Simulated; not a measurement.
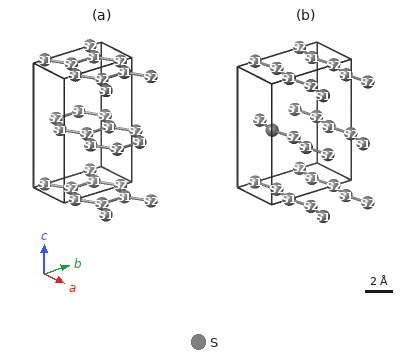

The structure of a crystal of S (built on the C_69 type) (coarse preliminary run) before (left) and after (right) a relaxation, at one scale.

The picture is a ball-and-stick view of the conventional cell (4 times the calculation's cell), repeated 2 × 1 × 1 with one cell outlined, seen from a free direction. Lengths and directions refer to the drawn axes.

Case: C type (Fmmm, No. 69).

Theory: DFT PBE, scalar-relativistic, plane waves, PAW. Settings: plane-wave cutoff 420 eV; k-point mesh 6 × 6 × 6; occupations gaussian; smearing width 0.1 eV; no spin polarisation; cell and atoms relaxed; force threshold 0.04 eV/Å; at most 70 steps.

Q: What changed between the two?

A: The largest moves relative to the cell, 0.41 Å, are those of S1 and S2. S2 goes along −b. The volume changes by +27.6 %, with a 3.696 → 4.124 Å (+11.6 %), b 6.402 → 7.527 Å (+17.6 %), c 10.077 → 9.796 Å (−2.8 %). Among the contacts that change: S1–S2 2.134 → 3.322 Å, S1–S2 (another image) 2.134 → 2.109 Å. Near contacts open: S1–S2 (2.13 → 3.32 Å). Among the angles between lasting bonds that change: S2–S1–S2 120.0° → 155.8°. The space group stays Fmmm (No. 69). After 10 accepted moves (12 points after the start) the energy has fallen by 431 meV per atom. Largest force component: 0.0011 eV/Å at the start, 0.035 eV/Å at the end. The pressure goes from 9.77 to 0.14 GPa. The line search rejected the trial step at point 7 of the run, counted from 0. At 1 point the geometry stayed and the basis and grid were re-selected for the new cell (energy shift of 3.5 meV per atom at most each time).

Timing: the PBE cell relaxation behind this (2 atoms in its input) took 28 s of wall time on one thread (processor not recorded). The program was a development build.
